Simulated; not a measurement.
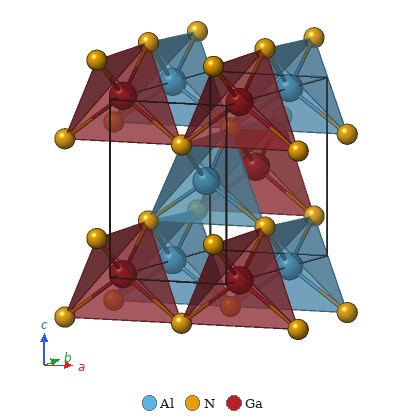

We look at a polyhedral model of the crystal slightly off an axis. The conventional unit cell is outlined; an atom on or near a face, edge or corner is repeated at each equivalent position. A few atoms beyond the faces are included.

AlGaN$_{2}$, space group Pmn2_1 (No. 31), a = 3.135 Å, b = 6.270 Å, c = 4.433 Å, α = 90.00°, β = 90.00°, γ = 90.00°. The cell started as a structure type filled with these elements by a generator (whether the compound takes this form wasn't checked). Earlier steps of the study, as a rule a relaxation of our own, may have changed the cell and positions, so they can lie some per cent off the listed ones. A calculation with the program used it as input.

This one geometry was computed with an electronic-structure code (DFT, plane waves, PAW) at five levels of theory: PBE0, r2SCAN, PBE, HSE06 and PBE with spin-orbit coupling. It was relaxed beforehand with r2SCAN.

Q: Which level gives the highest pressure at this volume, and what does that say about its equilibrium volume?

A: Highest: PBE (5.4 GPa) and PBE with spin-orbit coupling (5.4 GPa), which points to the largest equilibrium volume. Lowest, with the smallest volume: PBE0 (-0.4 GPa), r2SCAN (0.0 GPa) and HSE06 (-0.3 GPa). Levels within 0.5 GPa of each other can't be told apart.

Q: How does the band gap change with the level of theory?

A: PBE: a gap of 2.73 eV, indirect; PBE with spin-orbit coupling: a gap of 2.73 eV, indirect; r2SCAN: a gap of 3.23 eV, indirect; HSE06: a gap of 4.02 eV, indirect; PBE0: a gap of 4.74 eV, indirect.

Q: Collect the results in a table.

A:
| level | cutoff (eV) | k-mesh of the run's cell | gap (eV) | pressure (GPa) |
| --- | --- | --- | --- | --- |
| PBE0 | 420 | 6×2×4 | 4.74 | -0.4 |
| r2SCAN | 500 | 8×4×6 | 3.23 | 0.0 |
| PBE | 420 | 8×4×6 | 2.73 | 5.4 |
| HSE06 | 420 | 6×2×4 | 4.02 | -0.3 |
| PBE with spin-orbit coupling | 420 | 8×4×6 | 2.73 | 5.4 |

Gaps are taken on the k-mesh, the band path or extra points of each run.

Time and hardware: 5 timed runs behind this (inputs of 8 atoms) took 7.4 to 46 s of wall time each (median 32 s), on 4 threads of Arm Neoverse V2. Of these: PBE band structure, 7.4 s; r2SCAN single point, 11 s; PBE0 single point, 45 s; HSE06 single point, 46 s. Launch command: `dft run input.yaml --threads 4 --pin off --max-ram 6451MiB --backend cpu --events-out ev --progress --plain --runs-dir out`. This isn't a like-for-like benchmark. The hosts were shared, so the times are rough. The program was a development build.
